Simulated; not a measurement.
Consider ThS.

Input

```
crystal:
  lattice:
    - [0.1176970408, 2.9606207309, 2.9606207309]
    - [2.9606207309, 0.1176970408, 2.9606207309]
    - [2.9606207309, 2.9606207309, 0.1176970408]
  atoms:
    - { symbol: Th, position: [0.5, 0.5, 0.5] }
    - { symbol: S, position: [0.0, 0.0, 0.0] }
basis:
  ecutwfc: 420
kpoints:
  mp_grid: { grid: [16, 16, 16] }
hamiltonian:
  xc: pbesol
scf:
  occupations: { method: gaussian, width: 0.15 }
output:
  forces: true
  stress: true
  eigenvalues: true
  write_density: true
  write_potential: true
  elf: true
  volumetric_format: npy
```

Run with:

```sh
dft run input.yaml --threads 2 --pin off --max-ram 5120MiB --backend cpu --events-out ev --progress --plain --runs-dir out
```

Below, planes, directions and counts refer to the conventional cell (a = 4.02 Å, b = 4.02 Å, c = 10.46 Å, α = 90.00°, β = 90.00°, γ = 120.00°).

Space group R-3m; a generated structure, not necessarily the stable one; built by placing these elements on a known structure type; computed pressure about −8 GPa in this cell.

Theory: DFT PBEsol, scalar-relativistic, plane waves, PAW.

Predict the valence pseudo-density and electron localisation function between the atoms.

Th–S (2.90 Å): ρ is about 0.28 e/Å³ halfway; the ELF peaks at about 0.85 in the valence shell of S, 0.8 Å from its nucleus, and drops to about 0.20 between the two atoms (no shared electron pair shows on this line).

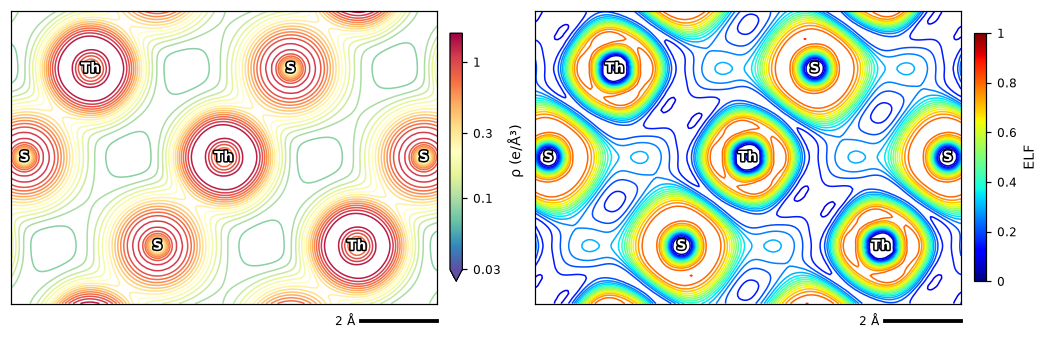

Computed valence pseudo-density and electron localisation function on the (110) plane of the conventional cell, in this order. 

In a PAW calculation such maps are meaningful between the atoms, not at the nuclei.

Cost: a run of the PBEsol single point behind this (2 atoms in its input) took 9.1 s of wall time on 2 threads of Arm Neoverse V2, with a peak memory of 0.52 GiB. The host was shared with other jobs. The program was a development build.
